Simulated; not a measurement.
System: MgS, space group P6_3/mmc, 4 atoms in the cell, relaxed with r2SCAN; a = 4.296 Å, c = 5.285 Å (hexagonal axes). Starting point: PBE, built-in PAW set, no spin polarisation, no spin-orbit coupling, 6×6×4 k mesh, 420 eV cutoff, fixed occupations. Many-body step: G0W0 with empty bands 252, screening cutoff 120 eV and frequency treatment contour deformation.

In PBE the smallest gap over these k points is 3.00 eV, with direct gaps of 3.00 eV at Γ, 4.16 eV at M and 6.31 eV at H.

**What does G0W0 give?**

Over the k points that were corrected, the smallest gap goes from 3.00 eV in PBE (direct at Γ) to 4.35 eV in G0W0 (direct at Γ), a change of +1.35 eV (+45 %). Counted from the valence top, the lowest empty level moves by +1.35 eV at Γ, +1.44 eV at M and +1.60 eV at H; over the 10 points that were corrected the shifts run from +1.35 to +1.60 eV: a spread of 0.25 eV on a mean of 1.46 eV, so one scissor shift describes this level only roughly. The top filled level also moves against the valence top, by −0.09 eV at (0.00, 0.33, −0.50). Down to 1.6 eV under the top, the filled levels drop by about 0.09 eV more for each eV of depth, so the valence band is stretched by about 9 %.

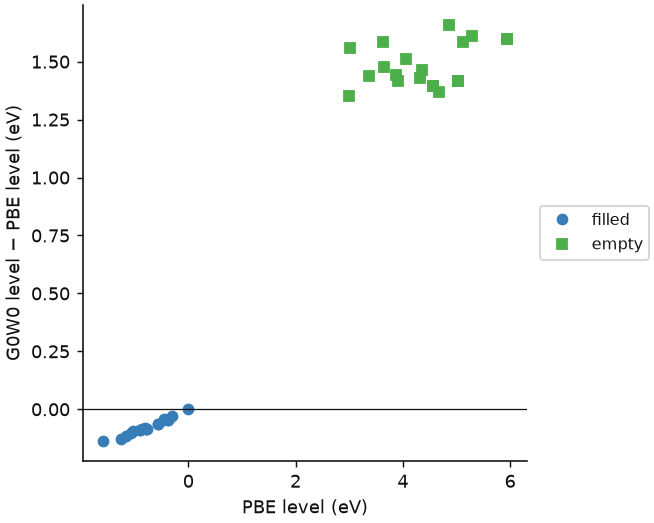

Change of each level from PBE to G0W0 against its PBE energy, both sets counted from their own valence top.

```csv
k point,PBE direct gap (eV),G0W0 direct gap (eV)
Γ,3.00,4.35
M,4.16,5.69
H,6.31,7.95
```

The usual form of MgS is rocksalt. Bands, cutoffs and mesh are finite, so these values aren't at the basis limit.

Run time: the run behind this (4 atoms in its input) took 9.4 min of wall time on 2 threads of Intel Xeon at 2.5 GHz (Skylake/Cascade Lake), with a peak memory of 0.7 GiB. Launch command: `dft run input.yaml --threads 2 --pin off --max-ram 2211MiB --backend cpu --events-out ev --progress --plain --runs-dir out`. The host was shared, so the time is rough. The program was a development build.
